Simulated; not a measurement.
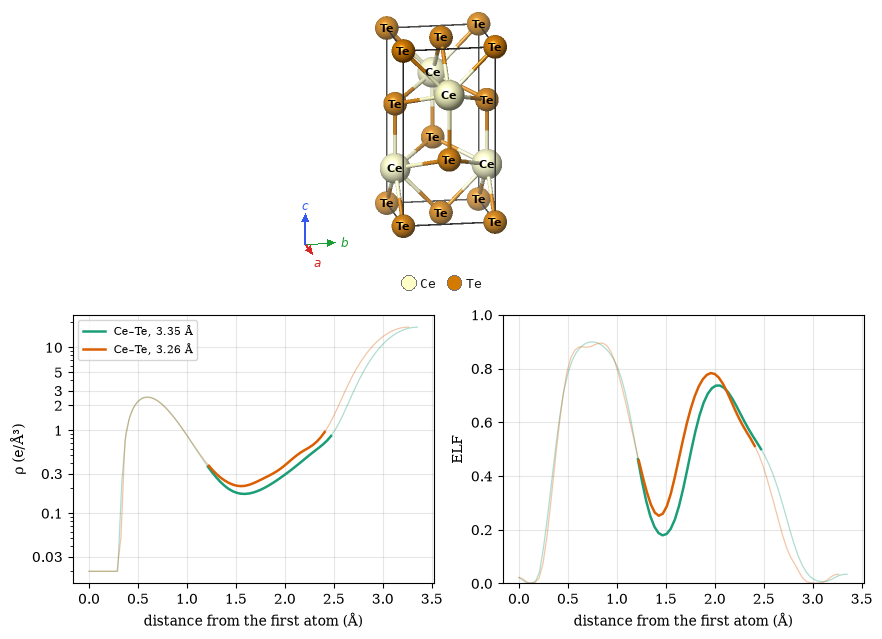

The picture shows: CeTe2. Valence electron density and ELF along straight lines between neighbouring atoms. Thin, pale parts lie inside the atomic spheres. The structure is drawn too.

Space group P4/nmm; a generated structure, not necessarily the stable one; built by placing these elements on a known structure type; computed without spin polarisation; no Hubbard U on the f states and no spin–orbit coupling.

All numbers below come from DFT r2SCAN, scalar-relativistic, plane waves, PAW.

Core electrons are frozen (PAW), and the valence fields are smoothed inside the atomic spheres.

Question: Compare the contacts.

Answer: Ce–Te (3.35 Å): ρ at the midpoint is about 0.18 e/Å³; the ELF peaks at about 0.75 in the valence shell of Te, 1.3 Å from its nucleus, and drops to about 0.20 between the two atoms.
Ce–Te (3.26 Å): the density is about 0.22 e/Å³ at the midpoint; the ELF peaks at about 0.80 in the valence shell of Te, 1.3 Å from its nucleus, and drops to about 0.25 between the two atoms.

Cost: the r2SCAN cell relaxation behind this (6 atoms in its input) took 1.8 min of wall time on 4 threads of Arm Neoverse V2, with a peak memory of 1.3 GiB. The command was `dft run input.yaml --threads 4 --pin off --max-ram 10240MiB --backend cpu --events-out ev --progress --plain --runs-dir out`. The host was shared, and the program was a development build.
